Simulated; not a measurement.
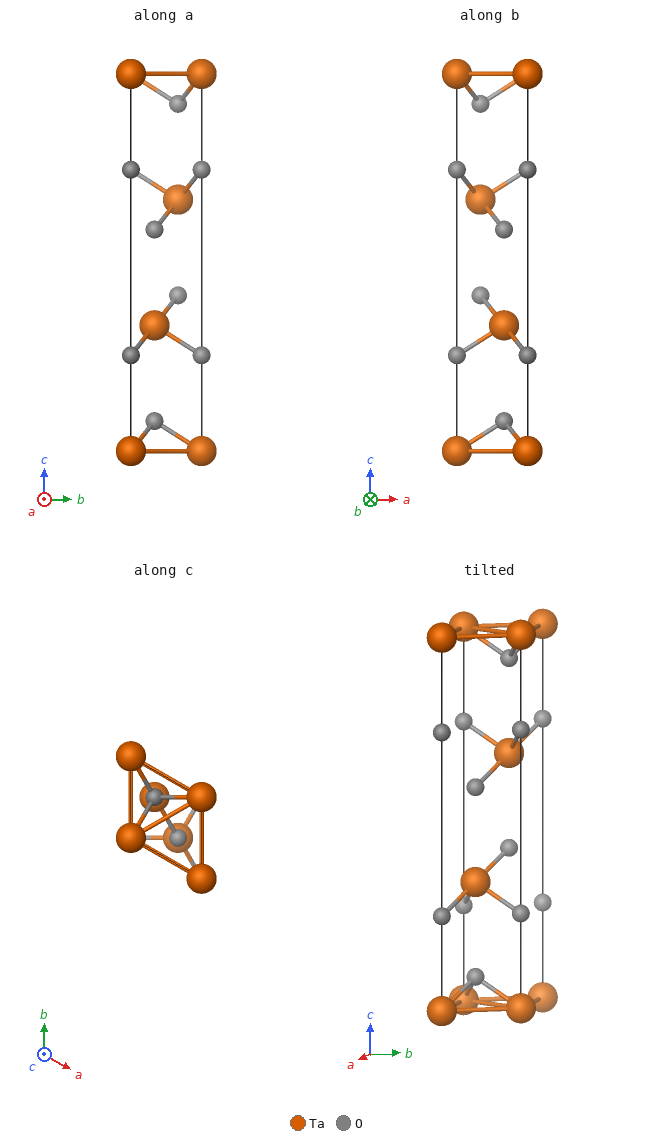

Figure: ball-and-stick view along the a axis, along the b axis, along the c axis and slightly off an axis. Thin lines show the conventional unit cell, with boundary atoms drawn in all their periodic places.

Lattice parameters: a = 3.036 Å, b = 3.036 Å, c = 14.035 Å, α = 90.00°, β = 90.00°, γ = 120.00°. Put a along x and b in the xy plane.

Q: Reconstruct the structure as a POSCAR file, with free fractional coordinates to two decimals.

A:
```
Ta O
1.0
     3.036    0.000    0.000
    -1.518    2.629    0.000
     0.000    0.000   14.035
Ta O
3 6
Direct
  0.6667 0.3333 0.3333
  0.3333 0.6667 0.6667
  0.00 0.00 0.00
  0.00 0.00 0.25
  0.3333 0.6667 0.41
  0.6667 0.3333 0.59
  0.00 0.00 0.75
  0.3333 0.6667 0.92
  0.6667 0.3333 0.08
```

The cell started as a structure type filled with these elements by a generator (whether the compound takes this form wasn't checked). A relaxation with DFT PBE+D3(BJ), scalar-relativistic, plane waves, PAW gave the geometry drawn.

Run time: the PBE+D3(BJ) cell relaxation behind this (3 atoms in its input) took 5.6 min of wall time on one thread of Arm Neoverse N1, with a peak memory of 0.7 GiB. The host was shared, and the program was a development build.
